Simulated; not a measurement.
**MoSe: density, localisation and related maps**

The calculation's input:

```
crystal:
  lattice:
    - [0.0, 2.7178447884, 2.7178447885]
    - [5.4075795608, 2.7178447884, 2.7178447885]
    - [5.4075795608, 5.4356895769, 1.0e-10]
  atoms:
    - { symbol: Mo, position: [0.5, 0.5, 0.0], spin: 2.33 }
    - { symbol: Se, position: [0.0, 0.0, 0.0] }
    - { symbol: Mo, position: [0.5, 0.5, 0.5], spin: -2.33 }
    - { symbol: Se, position: [0.0, 0.0, 0.5] }
basis:
  ecutwfc: 420
  ecutrho_ratio: 4
kpoints:
  mp_grid: { grid: [12, 12, 6] }
hamiltonian:
  xc: pbe
scf:
  occupations: { method: gaussian, width: 0.05 }
output:
  forces: true
  stress: true
  eigenvalues: true
  populations: true
  write_density: true
  write_potential: true
  elf: true
  volumetric_format: npy
magnetization:
  spin_polarized: true
relax:
  f_tol: 0.01
  max_steps: 40
  cell: { stress_tol: 0.1, fix: [volume] }
```

Launched as:

```sh
dft run input.yaml --threads 2 --pin off --max-ram 2662MiB --backend cpu --events-out ev --progress --plain --runs-dir out
```

Below, planes, directions and counts refer to the cell of the magnetic structure (a = 3.84 Å, b = 3.84 Å, c = 5.41 Å, α = 90.00°, β = 90.00°, γ = 90.00°).

Space group I4/mmm; started from the rocksalt prototype, which need not be the ambient phase; changed on purpose from its base cell (volume × 1.040); computed pressure about −3 GPa in this cell; spin-polarised.

The calculation used DFT PBE, scalar-relativistic, plane waves, PAW.

Core electrons are frozen (PAW), and the valence fields are smoothed inside the atomic spheres.

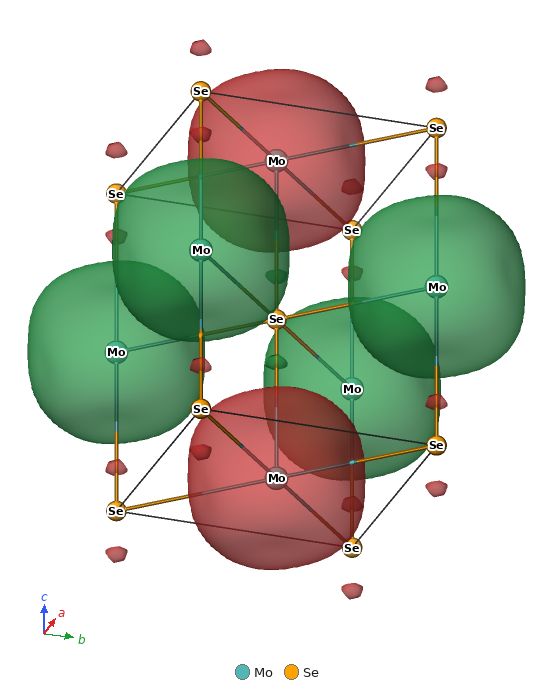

Figure 1. Isosurfaces of the magnetisation density (up minus down) at +0.05 (green) and −0.05 e/Å³ (red), seen at an oblique angle. Sticks mark near contacts.

Which atoms carry the moments, and with what signs?

The largest spin moments sit on Mo: +2.2 μB and −2.2 μB in one cell of 4 atoms: antiferromagnetic in this solution, which needn't be the ground state, with some nearest magnetic neighbours parallel and some opposed. The cell of the calculation (4 atoms) carries 0.0 μB of net spin moment.

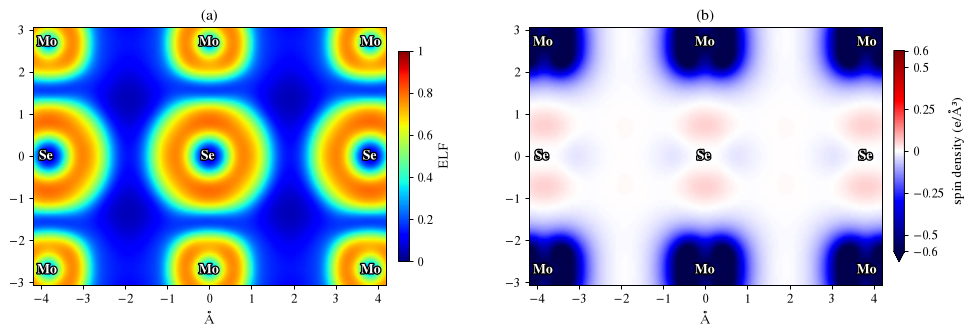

Figure 2. (a) ELF; (b) spin density (up minus down) on the (100) plane of the cell of the magnetic structure.

Describe what can be read from this map.

- The plane passes through Mo and Se nuclei.
- Mo–Se (2.70 Å): the ELF is about 0.40 at the midpoint.
- The features right at Mo lie inside the PAW spheres, where the map follows smoothed inner orbitals and isn't to be read closely.

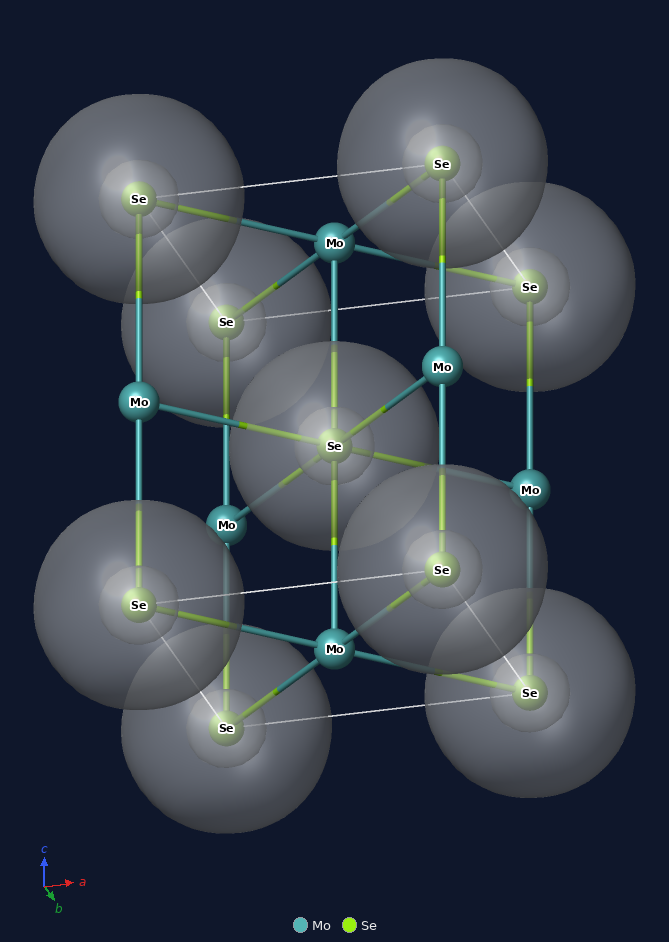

Figure 3. Isosurface of the electron localisation function at 0.55 (grey), seen at an oblique angle. Core shells and regions of very low density are left out. Sticks mark near contacts.

Identify the bonds, lone pairs and shells in this picture.

At this value the surface marks out two regions wrapped around Se (the valence shell of each), counted in one cell of 4 atoms. Regions shared between cells count once.

Does the calculation make it a metal, or give it a gap?

It has no gap at the Fermi level in this calculation; for some compounds with open d or f shells that is a failure of the functional, or of the magnetic order tried, and not a property.

The PBE fixed-volume relaxation behind this (4 atoms in its input) took 33 s of wall time on 2 threads of Arm Neoverse V1, with a peak memory of 0.71 GiB. The host was shared with other jobs. The program was a development build.
